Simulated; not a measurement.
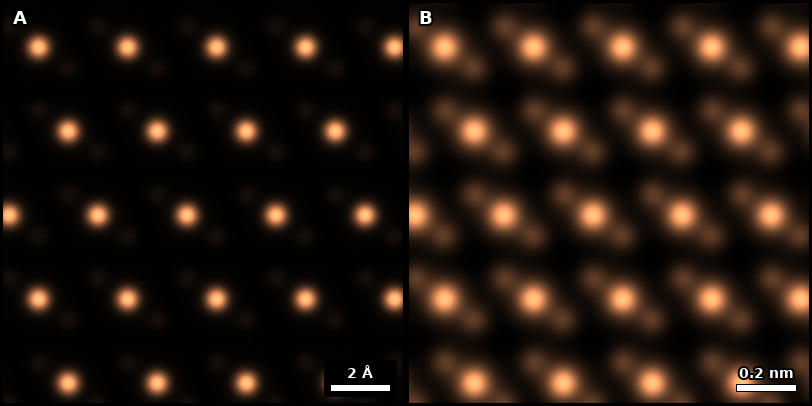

Two simulated images of the same area of ZrO2 (Fm-3m, No. 225) along [110], with a probe of 0.59 Å. One is incoherent Z contrast (Z^1.7 per atom), the other the projected potential of neutral atoms blurred by the probe (iDPC-like, thin sample). Brightness is counted from the darkest point of the image. Model: the geometry given to an electronic-structure calculation, possibly off equilibrium; the starting structure was generated, so it need not be a known form of this composition.

### Which panel is which, and how can one tell?

A is the Z-contrast image and B the potential image. The columns of 1 O per repeat reach about 7 % of the brightest peak (1 Zr) in A but about 30 % in B, mainly since the potential grows much more slowly with atomic number. The O columns show clearly in B alone.

The HSE06 single point behind this (3 atoms in its input) took 3.2 s (wall time) on 4 threads of Arm Neoverse V2. The host was shared with other jobs. The program was a development build.
